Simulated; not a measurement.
## Single-point calculation of ZnS

ZnS (P6₃/mmc, 4 atoms in the cell), computed with DFT, PBE, plane waves, PAW, no spin polarisation.

The structure was built on a prototype by a generator. Some settings of this run were made unusual or wrong on purpose. The geometry comes from this level: r2SCAN. Figures and captions count atoms from 1; the log counts them from 0 in places.

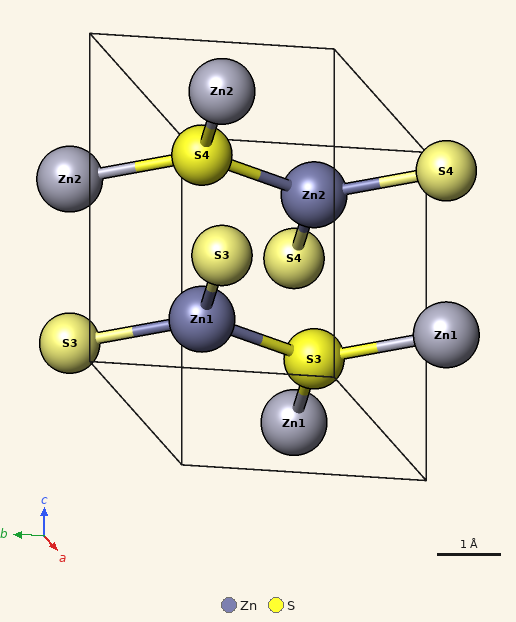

*The structure (ball-and-stick view of the cell of the calculation, seen at an oblique angle; neighbours outside the cell are drawn fainter; atoms are numbered from 1 in the order of the input). An atom can appear more than once, as a periodic image.*

### Input
```yaml
crystal:
  lattice:
    - [3.9463727133, 0.0, 0.0]
    - [-1.9731863567, 3.4176590225, 0.0]
    - [0.0, 0.0, 5.8800538628]
  atoms:
    - { symbol: Zn, position: [0.3333333333, 0.6666666667, 0.25] }
    - { symbol: Zn, position: [0.6666666667, 0.3333333333, 0.75] }
    - { symbol: S, position: [0.6666666667, 0.3333333333, 0.25] }
    - { symbol: S, position: [0.3333333333, 0.6666666667, 0.75] }
kpoints:
  mp_grid: { grid: [1, 1, 8] }
hamiltonian:
  xc: pbe
scf:
  occupations: { method: fixed }
  n_extra_bands: 5
output:
  forces: true
  stress: true
  eigenvalues: true
```

Command:
```bash
dft run input.yaml --threads 4 --pin off --max-ram 3686MiB --backend cpu --events-out ev --progress --plain --runs-dir out
```

### The program's output
```
scf.n_extra_bands = 5 over 18 filled bands (N_el = 36.0): the run solves 23 bands
Engine: dft, aarch64-unknown-linux-gnu
Pseudopotentials: kind: paw
Pseudopotential: Zn, paw, valence charge 12, recommended cutoff 420 eV (normal), Zn.paw
Pseudopotential: S, paw, valence charge 6, recommended cutoff 420 eV (normal), S.paw
Functional definition: PBE
  parameter kappa = 0.804
  parameter beta = 0.06672455060314922
  exchange = pbe_x(kappa = kappa, mu = beta*pi^2/3)
  correlation = pbe_c(beta = beta)
Crystal: 4 atoms, lattice volume = 79.306 Å³
Basis set: ecut = 420 eV, 1567 PW (Γ), exchange–correlation on 54×54×80 points (8 copies of the dense FFT grid, shifted against one another)
Bands: 23, of which v1, the nominal top of the filled ones, is band 18 counted from 1 (17 counted from 0)
Symmetry: 24 space group operations
Space group: P63/mmc (ITA 194), of the structure as read, at distance tolerance 4.3e-5 Å
k-points: 5 of 8
Non-local potential: Zn, projectors of the file, l = 0: 2, l = 1: 2, l = 2: 3, l = 3: 1
Non-local potential: S, projectors of the file, l = 0: 2, l = 1: 2, l = 2: 2
PAW form: soft (Blöchl's): semilocal exchange-correlation on the pseudo side does not see the compensation charge
PAW one-centre angular grid: Zn, 590 points (default); XC on 64 Gauss nodes
PAW one-centre angular grid: S, 110 points (default); XC on 64 Gauss nodes
Initial density: superposition of atomic densities (neutral atoms: chi_scale 0, normalization atom), corrected by the library's trained network
Initial wavefunctions: pseudopotential atomic-orbital guess
Functional: x = pbe(κ = 0.804, μ = 0.2195149727645171), c = pbe(β = 0.06672455060314922)
SCF iter   1: F=—  HF=-8433.293719 eV  |F-HF|=—  |Δ(HF+E_count)|=         —  Δρ=4.73e-2  dr2=1.70e0  ethr=1.77e-3  ⟨swp⟩=4.0  Hψ=467  notcnv=0  defer=15
preconditioner: auto → Resta (q_TF=auto, 2.392 Å⁻¹)  ε∞=7.4  [insulator: Δε(μ)=1.447 eV  Ē_g=9.868 eV  n_scr=22 (ndim 8)  ℏωp=25.0 eV  f_vac=0.057  ε∞_Penn≈7.4]
SCF iter   2: F=—  HF=-8432.864455 eV  |F-HF|=—  |Δ(HF+E_count)|=   4.29e-1  Δρ=2.34e-2  dr2=4.18e-1  ethr=1.77e-3  ⟨swp⟩=2.4  Hψ=230  notcnv=0  defer=15
SCF iter   3: F=—  HF=-8432.786650 eV  |F-HF|=—  |Δ(HF+E_count)|=   7.78e-2  Δρ=8.57e-3  dr2=3.58e-2  ethr=1.16e-3  ⟨swp⟩=2.0  Hψ=207  notcnv=0  defer=15
SCF iter   4: F=—  HF=-8432.778538 eV  |F-HF|=—  |Δ(HF+E_count)|=   8.11e-3  Δρ=2.81e-3  dr2=6.36e-3  ethr=9.96e-5  ⟨swp⟩=2.0  Hψ=245  notcnv=0  defer=15
SCF iter   5: F=—  HF=-8432.781219 eV  |F-HF|=—  |Δ(HF+E_count)|=   2.68e-3  Δρ=9.75e-4  dr2=1.17e-3  ethr=1.77e-5  ⟨swp⟩=2.0  Hψ=200  notcnv=0  defer=15
SCF iter   6: F=—  HF=-8432.782312 eV  |F-HF|=—  |Δ(HF+E_count)|=   1.09e-3  Δρ=1.85e-4  dr2=4.47e-5  ethr=3.26e-6  ⟨swp⟩=2.0  Hψ=210  notcnv=0  defer=15
SCF iter   7: F=—  HF=-8432.782356 eV  |F-HF|=—  |Δ(HF+E_count)|=   4.42e-5  Δρ=3.94e-5  dr2=1.75e-6  ethr=1.24e-7  ⟨swp⟩=2.0  Hψ=210  notcnv=0  defer=5
SCF iter   8: F=-8432.782360 eV  HF=-8432.782360 eV  |F-HF|=1.30e-7  |Δ(HF+E_count)|=   3.65e-6  Δρ=7.68e-6  dr2=5.62e-8  ethr=2.78e-10  ⟨swp⟩=7.8  Hψ=703  notcnv=0
SCF 1 converged in 8 iterations: F = -8432.782360 eV  dr2 = 5.62e-8
  greatest PAW one-centre occupation: 0.989 electrons in one spin orbital (limit 2), on the Zn atom at site 1 (counted from 0), in its partial waves of l = 2
```

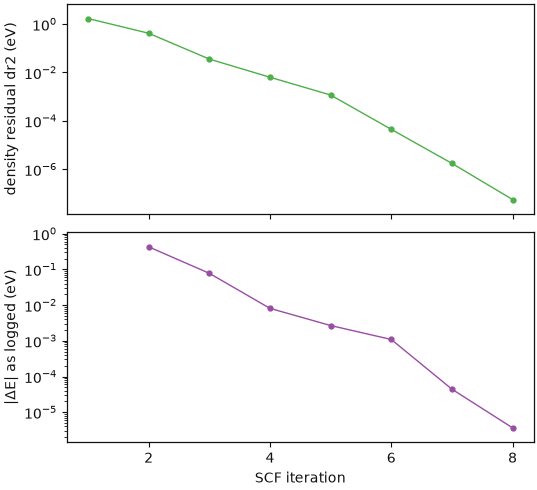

*Convergence of the self-consistent field: density residual dr2 and size of the energy change against the SCF iteration.*

The residual falls at every step.

```
SCF converged after 8 iterations
Free energy (F): -8432.782360 eV
Harris-Foulkes:  -8432.782360 eV  (|F-HF|=1.30e-7)
Internal energy: -8432.782360 eV  (E = F + TS)
E sigma→0 (E₀):  -8432.782360 eV
Fermi energy:    6.559903 eV
--- Per-component energies (eV) ---
  E_band       = 31.538285
  E_kinetic    = 498.017070
  E_local      = -4119.629982  (includes V_loc(G=0)·N_el)
  E_nonlocal   = 1300.284578
  E_hartree    = 1731.303330
  E_xc         = -469.155760
  E_vxc        = -279.744625  (∫ρ·V_xc dr)
  E_paw        = -4872.388949  (= ΣΔE_a)
  E_vpaw       = -829.989677  (= ΣTr[D̂ρ^β])
  E_aug_tail   = -0.000760  (compensation charges beyond the density's cutoff)
  E_ewald      = -2501.211887
  E_smearing   = -0.000000  (= −TS)
  E_closure    = -0.000000  (closes the sum)
  Σ components = -8432.782360   (vs F -8432.782360, Δ=0.00e0)
--- Forces (eV/Å), atoms counted from 1 ---
  atom   1  Zn    -0.00000000     0.00000000    -0.00000000
  atom   2  Zn    -0.00000000    -0.00000000     0.00000000
  atom   3  S      0.00000000    -0.00000000    -0.00000000
  atom   4  S      0.00000000     0.00000000     0.00000000
  max |Σ_I F_I| component: 6.20e-25 eV/Å
--- Stress (GPa, compression-positive) ---
       39.478758      -0.000000      -0.000000
       -0.000000      39.478758      -0.000000
       -0.000000      -0.000000       3.588680
  P = ⅓ Tr σ = 27.5154 GPa (275.154 kbar)
--- Band table (eV; the first three rows and the last of 5) ---
  k-point 0: bands = ["-6.6299", "-5.4879", "-0.5965", "-0.5965", "-0.5740", "-0.5740", "-0.2881", "-0.2337", "-0.2337", "-0.1304", "-0.1304", "0.2001", "1.7991", "5.3639", "5.3639", "6.2503", "6.2503", "6.5599", "7.5208", "8.2408", "11.8558", "11.8558", "13.2288"]
  k-point 1: bands = ["-6.5926", "-5.5388", "-0.5974", "-0.5974", "-0.5771", "-0.5771", "-0.2928", "-0.2276", "-0.2276", "-0.1327", "-0.1327", "0.1010", "2.0296", "5.3960", "5.3960", "6.2054", "6.2155", "6.2155", "7.6060", "8.5797", "11.8580", "11.8580", "13.1106"]
  k-point 2: bands = ["-6.4841", "-5.6800", "-0.5993", "-0.5993", "-0.5845", "-0.5845", "-0.3028", "-0.2117", "-0.2117", "-0.1399", "-0.1399", "-0.0757", "2.5795", "5.4882", "5.4882", "5.5246", "6.1164", "6.1164", "7.8636", "9.1103", "11.8892", "11.8892", "12.8233"]
  k-point 4: bands = ["-6.1051", "-6.1051", "-0.5983", "-0.5983", "-0.5983", "-0.5983", "-0.2827", "-0.2827", "-0.1699", "-0.1699", "-0.1699", "-0.1699", "4.0224", "4.0224", "5.7971", "5.7971", "5.7971", "5.7971", "8.8270", "8.8270", "12.1975", "12.1975", "12.1975"]
```

### Outcome

```tsv
quantity	value
outcome	converged
space group (tolerance 0.01 Å)	P6₃/mmc (194)
electrons treated	36
free energy	−8432.7824 eV
Fermi energy	6.560 eV
gap on the k-point mesh	0.96 eV
pressure	27.52 GPa
largest force (length of the vector)	under 0.001 eV/Å
hardware	4 threads of Arm Neoverse V1, 112 GiB of memory available, shared host
peak memory	0.32 GiB
```

### Diagnosis

Some settings of this run were drawn to be unusual or wrong. It converged; results that depend on the unusual settings are not reference values. The mesh needn't hold the band edges, so the true gap of this method can differ.

Run time: the run behind this (4 atoms in its input) took 0.45 s on 4 threads of Arm Neoverse V1. The machine was shared with other jobs. The program was a development build.
